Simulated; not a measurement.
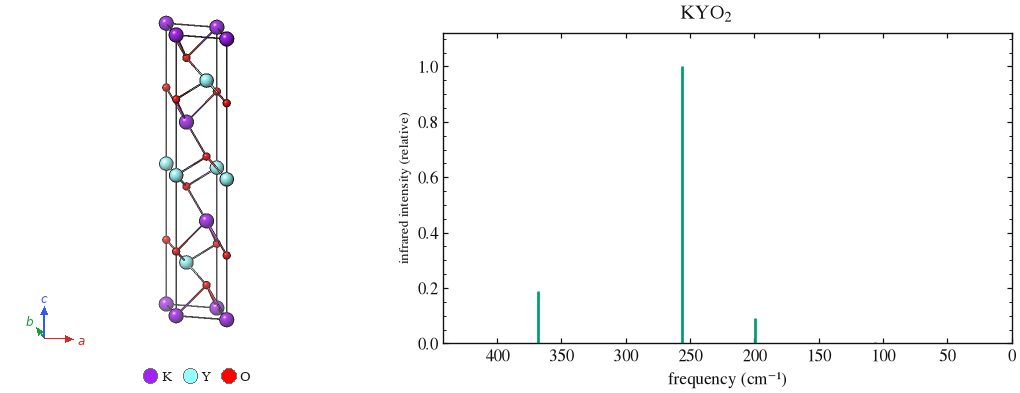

Figure. Infrared spectrum of the zone-centre phonons for KYO₂, space group R-3m (No. 166) (cell built by us, not taken from a database). The spectrum is scaled to its strongest line. These are zero-field (TO) frequencies; inactive modes don't show. The conventional cell is drawn beside the plot.

The strongest infrared line is at 256.1 cm⁻¹, followed by 368.1 (19 % of it) and 199.2 (9 % of it).

How it was computed, with an electronic-structure code: perturbation theory at the zone centre of a relaxed insulator, optical modes (intensities summed over a level), dielectric tensors and Born charges, a negative frequency is imaginary, spin-unpolarised plane waves. Level: PBEsol.

- periodic directions: 3
- potentials: PAW
- wave cutoff: 420 eV
- k mesh: 8×8×8

The given structure:
```xyz
4
Lattice="1.7183 0.9921 6.1480 -1.7183 0.9921 6.1480 0.0000 -1.9841 6.1480" Properties=species:S:1:pos:R:3 pbc="T T T"
K     1.7183    0.9921    6.1480
Y     0.0000    0.0000    9.2220
O     0.0000    0.0000    4.2214
O     0.0000    0.0000   14.2227
```

Run time: the PBEsol phonon run behind this took 2 min (wall time) on 2 threads of Intel Xeon 6975P-C (Granite Rapids). The command was `dft run input.yaml --threads 2 --pin off --max-ram 2211MiB --backend cpu --events-out ev --progress --plain --runs-dir out`. The host was shared, so the time is rough. The program was a development build.
